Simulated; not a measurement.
# Single-point calculation of BaCr2As2

BaCr2As2 (I4/mmm, 5 atoms in the cell), computed with DFT PBE, scalar-relativistic, plane waves, PAW, no spin polarisation.

Figures and captions count atoms from 1; the log counts them from 0 in places.

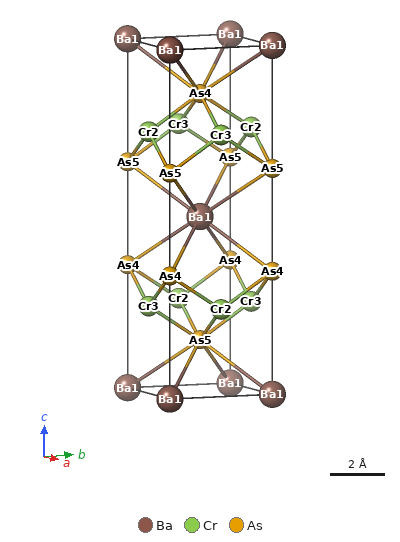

**Figure 1.** The structure (ball-and-stick view of the cell 2 times as large as that of the calculation, set on its symmetry axes, seen slightly off an axis; atoms are numbered from 1 in the order of the input). An atom can appear more than once, as a periodic image.

**The input**
```yaml
crystal:
  lattice:
    - [-2.0540012846, 2.0540012846, 6.5049812631]
    - [2.0540012846, -2.0540012846, 6.5049812631]
    - [2.0540012846, 2.0540012846, -6.5049812631]
  atoms:
    - { symbol: Ba, position: [0.0, 0.0, 0.0] }
    - { symbol: Cr, position: [0.75, 0.25, 0.5] }
    - { symbol: Cr, position: [0.25, 0.75, 0.5] }
    - { symbol: As, position: [0.3526723636, 0.3526723636, 0.0] }
    - { symbol: As, position: [0.6473276364, 0.6473276364, 0.0] }
basis:
  ecutwfc: 420
  ecutrho_ratio: 4
kpoints:
  mp_grid: { grid: [14, 14, 14] }
hamiltonian:
  xc: pbe
scf:
  occupations: { method: gaussian, width: 0.05 }
output:
  forces: true
  stress: true
  eigenvalues: true
```

Machine: 4 threads of Arm Neoverse V1, 24 GiB of memory available, shared host.

Launched with:
```bash
dft run input.yaml --threads 4 --pin off --max-ram 10240MiB --backend cpu --events-out ev --progress --plain --runs-dir out
```

**Log**
```
basis.fft_grid_basis auto: the FFT boxes are laid along the combinations [[1, 0, 1], [0, 1, 1], [0, 0, 1]] of the cell's own vectors, 4.108, 4.108 and 7.124 Å long. The dense box has 30×30×48 points. Along the cell's own vectors, as sized, it would have 48×48×48, 2.56 times as many. Of the 16 symmetry operations that the crystal satisfies within crystal.symmetry.tolerance (time reversal apart; of a slab, those that keep its plane) the dense box along the cell's own vectors carries 16, and the one as laid loses 12 of those. basis.fft_grid_basis: typed keeps the cell's own vectors: state it where this run's energies or levels are differenced outside the engine with another run's, or held beside a run that keeps those vectors.
Engine: dft, aarch64-unknown-linux-gnu
Pseudopotentials: kind: paw
Pseudopotential: Ba, paw, valence charge 10, recommended cutoff 420 eV (normal), Ba.paw
Pseudopotential: Cr, paw, valence charge 14, recommended cutoff 420 eV (normal), Cr.paw
Pseudopotential: As, paw, valence charge 15, recommended cutoff 420 eV (normal), As.paw
Functional definition: PBE
  parameter kappa = 0.804
  parameter beta = 0.06672455060314922
  exchange = pbe_x(kappa = kappa, mu = beta*pi^2/3)
  correlation = pbe_c(beta = beta)
Crystal: 5 atoms, lattice volume = 109.776 Å³
Basis set: ecut = 420 eV, 2137 PW (Γ), FFT grids on a1+a3, a2+a3, a3, exchange–correlation on 60×60×96 points (8 copies of the dense FFT grid, shifted against one another)
Bands: 41, of which v1, the nominal top of the filled ones, is band 34 counted from 1 (33 counted from 0)
Symmetry: 16 space group operations
Space group: I4/mmm (ITA 139), of the structure as read, at distance tolerance 4.8e-5 Å
k-points: 244 of 2744
Non-local potential: Ba, projectors of the file, l = 0: 3, l = 1: 2, l = 2: 2, l = 3: 2
Non-local potential: Cr, projectors of the file, l = 0: 3, l = 1: 2, l = 2: 3, l = 3: 1
Non-local potential: As, projectors of the file, l = 0: 2, l = 1: 2, l = 2: 3, l = 3: 1
PAW form: soft (Blöchl's): semilocal exchange-correlation on the pseudo side does not see the compensation charge
PAW one-centre angular grid: Ba, 194 points (default); XC on 64 Gauss nodes
PAW one-centre angular grid: Cr, 590 points (default); XC on 64 Gauss nodes
PAW one-centre angular grid: As, 590 points (default); XC on 64 Gauss nodes
Initial density: superposition of atomic densities (neutral atoms: chi_scale 0, normalization atom), corrected by the library's trained network
Initial wavefunctions: pseudopotential atomic-orbital guess
Functional: x = pbe(κ = 0.804, μ = 0.2195149727645171), c = pbe(β = 0.06672455060314922)
SCF iter   1: F=—  HF=-22419.040523 eV  |F-HF|=—  |Δ(HF+E_count)|=         —  Δρ=7.88e-3  dr2=5.21e-2  ethr=1.77e-3  ⟨swp⟩=7.1  Hψ=39430  notcnv=0
preconditioner: auto → Kerker (q_TF=auto, 2.519 Å⁻¹)  [metal: Δε(μ)=0.003 eV  Ē_g=6.939 eV  σ=0.050 eV  W_gap=0.03  n_scr=32 (ndim 8)  ℏωp=19.4 eV  f_vac=0.000  D(μ)=9.51/eV (n_scr^D=120)]
SCF iter   2: F=—  HF=-22419.033867 eV  |F-HF|=—  |Δ(HF+E_count)|=   6.66e-3  Δρ=3.21e-3  dr2=1.56e-2  ethr=7.66e-5  ⟨swp⟩=2.0  Hψ=21523  notcnv=0  defer=259
SCF iter   3: F=—  HF=-22419.032894 eV  |F-HF|=—  |Δ(HF+E_count)|=   9.74e-4  Δρ=1.13e-3  dr2=2.04e-3  ethr=2.29e-5  ⟨swp⟩=2.0  Hψ=11212  notcnv=0  defer=259
SCF iter   4: F=—  HF=-22419.032691 eV  |F-HF|=—  |Δ(HF+E_count)|=   2.02e-4  Δρ=3.64e-4  dr2=4.08e-4  ethr=3.00e-6  ⟨swp⟩=2.0  Hψ=11023  notcnv=0  defer=259
SCF iter   5: F=—  HF=-22419.032648 eV  |F-HF|=—  |Δ(HF+E_count)|=   4.31e-5  Δρ=1.24e-4  dr2=5.17e-5  ethr=6.01e-7  ⟨swp⟩=2.0  Hψ=13100  notcnv=0  defer=259
SCF iter   6: F=—  HF=-22419.032662 eV  |F-HF|=—  |Δ(HF+E_count)|=   1.35e-5  Δρ=4.88e-5  dr2=7.27e-6  ethr=7.60e-8  ⟨swp⟩=2.1  Hψ=16928  notcnv=0  defer=260
SCF iter   7: F=—  HF=-22419.032662 eV  |F-HF|=—  |Δ(HF+E_count)|=   3.05e-7  Δρ=2.22e-5  dr2=1.05e-6  ethr=1.07e-8  ⟨swp⟩=2.0  Hψ=16245  notcnv=0  defer=260
SCF iter   8: F=-22419.032661 eV  HF=-22419.032661 eV  |F-HF|=1.67e-8  |Δ(HF+E_count)|=   6.89e-7  Δρ=8.56e-6  dr2=9.06e-8  ethr=1.47e-10  ⟨swp⟩=9.0  Hψ=51941  notcnv=0
SCF 1 converged in 8 iterations: F = -22419.032661 eV  dr2 = 9.06e-8
  greatest PAW one-centre occupation: 1.000 electrons in one spin orbital (limit 2), on the Cr atom at site 2 (counted from 0), in its partial waves of l = 0
```

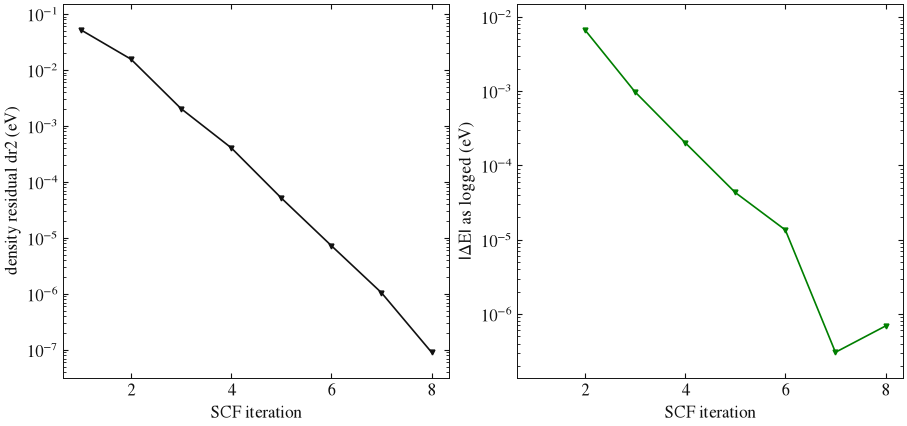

**Figure 2.** Convergence of the self-consistent field: density residual dr2 and size of the energy change against the SCF iteration. The residual falls at every step.

```
SCF converged after 8 iterations
Free energy (F): -22419.032661 eV
Harris-Foulkes:  -22419.032661 eV  (|F-HF|=1.67e-8)
Internal energy: -22419.019997 eV  (E = F + TS)
E sigma→0 (E₀):  -22419.026329 eV
Entropy (-TS):   -0.012664 eV (-2.533 meV/atom)
Fermi energy:    11.600874 eV
--- Per-component energies (eV) ---
  E_band       = -940.102105
  E_kinetic    = 1060.294313
  E_local      = -8787.795726  (includes V_loc(G=0)·N_el)
  E_nonlocal   = -1123.079426
  E_hartree    = 4307.687668
  E_xc         = -604.939831
  E_vxc        = -649.388731  (∫ρ·V_xc dr)
  E_paw        = -11289.336898  (= ΣΔE_a)
  E_vpaw       = -55.487934  (= ΣTr[D̂ρ^β])
  E_aug_tail   = 0.000691  (compensation charges beyond the density's cutoff)
  E_ewald      = -5981.850789
  E_smearing   = -0.012664  (= −TS)
  E_closure    = -0.000000  (closes the sum)
  Σ components = -22419.032661   (vs F -22419.032661, Δ=0.00e0)
--- Forces (eV/Å), atoms counted from 1 ---
  atom   1  Ba     0.00000000     0.00000000     0.00000000
  atom   2  Cr    -0.00000000     0.00000000     0.00000000
  atom   3  Cr     0.00000000     0.00000000     0.00000000
  atom   4  As     0.00000000     0.00000000     0.02362249
  atom   5  As     0.00000000     0.00000000    -0.02362249
  max |Σ_I F_I| component: 3.74e-18 eV/Å
--- Stress (GPa, compression-positive) ---
       -6.741055      -0.000000       0.000000
       -0.000000      -6.741055       0.000000
        0.000000      -0.000000      -1.409374
  P = ⅓ Tr σ = -4.9638 GPa (-49.638 kbar)
--- Band table (eV; the first three rows and the last of 244) ---
  k-point 0: bands = ["-59.9210", "-59.8954", "-31.3977", "-31.3977", "-31.2745", "-31.2745", "-31.1903", "-31.1613", "-23.6643", "-23.6643", "-23.6630", "-23.6630", "-23.6589", "-23.6559", "-23.6551", "-23.6545", "-23.6452", "-23.6443", "-16.3609", "-1.7783", "-1.4182", "-1.4182", "-0.2305", "1.2589", "6.8439", "8.4246", "8.6468", "8.6468", "9.2199", "9.2199", "9.8220", "11.2462", "11.4891", "12.1303", "12.2232", "12.2232", "12.3665", "13.0884", "13.9676", "14.1673", "14.4150"]
  k-point 1: bands = ["-59.9203", "-59.8960", "-31.3985", "-31.3910", "-31.2815", "-31.2739", "-31.1895", "-31.1620", "-23.6645", "-23.6643", "-23.6633", "-23.6631", "-23.6587", "-23.6559", "-23.6551", "-23.6545", "-23.6452", "-23.6443", "-16.3567", "-1.7563", "-1.4900", "-1.4442", "-0.1251", "1.2340", "6.9447", "8.4590", "8.4828", "8.6639", "9.0265", "9.2508", "9.8767", "11.2853", "11.4939", "12.0756", "12.1353", "12.1867", "12.3608", "13.0907", "13.7150", "14.2302", "14.4885"]
  k-point 2: bands = ["-59.9185", "-59.8978", "-31.4009", "-31.3724", "-31.3011", "-31.2722", "-31.1873", "-31.1638", "-23.6649", "-23.6645", "-23.6640", "-23.6634", "-23.6581", "-23.6558", "-23.6552", "-23.6545", "-23.6451", "-23.6444", "-16.3449", "-1.6965", "-1.6395", "-1.5160", "0.1206", "1.1728", "7.1782", "8.1468", "8.5576", "8.5585", "8.7146", "9.3105", "10.0030", "11.3535", "11.4782", "11.7537", "12.0276", "12.0455", "12.4617", "13.1209", "13.2749", "14.2096", "14.6897"]
  k-point 243: bands = ["-59.9210", "-59.8954", "-31.3977", "-31.3977", "-31.2745", "-31.2745", "-31.1903", "-31.1613", "-23.6640", "-23.6640", "-23.6633", "-23.6633", "-23.6590", "-23.6556", "-23.6551", "-23.6549", "-23.6452", "-23.6443", "-16.3606", "-1.9360", "-1.4175", "-1.4175", "0.4333", "0.7085", "7.4054", "8.0381", "8.5019", "8.5019", "9.3636", "9.3636", "9.8245", "10.9894", "11.1731", "12.2194", "12.3146", "12.4124", "12.4124", "13.0884", "13.1583", "14.2776", "14.2776"]
```

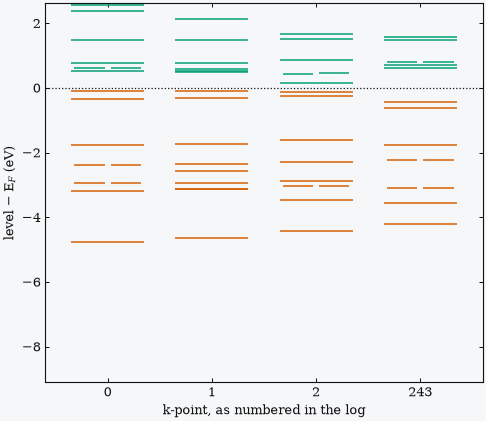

**Figure 3.** Kohn–Sham levels near the Fermi level (dotted) at the few k-points that the log prints; levels within 0.02 eV of each other stand side by side. The system is metallic on the full mesh.

**Summary**

| quantity | value |
| --- | --- |
| outcome | converged |
| space group (tolerance 0.01 Å) | I4/mmm (139) |
| electrons treated | 68 |
| free energy | −22419.0327 eV |
| Fermi energy | 11.601 eV |
| gap on the k-point mesh | none (metallic) |
| pressure | −4.96 GPa |
| largest force (length of the vector) | 0.024 eV/Å |
| wall time | 22 s (CPU time 86 s) |
| peak memory | 1 GiB |

The run has no spin polarisation, so a magnetic state may lie lower.
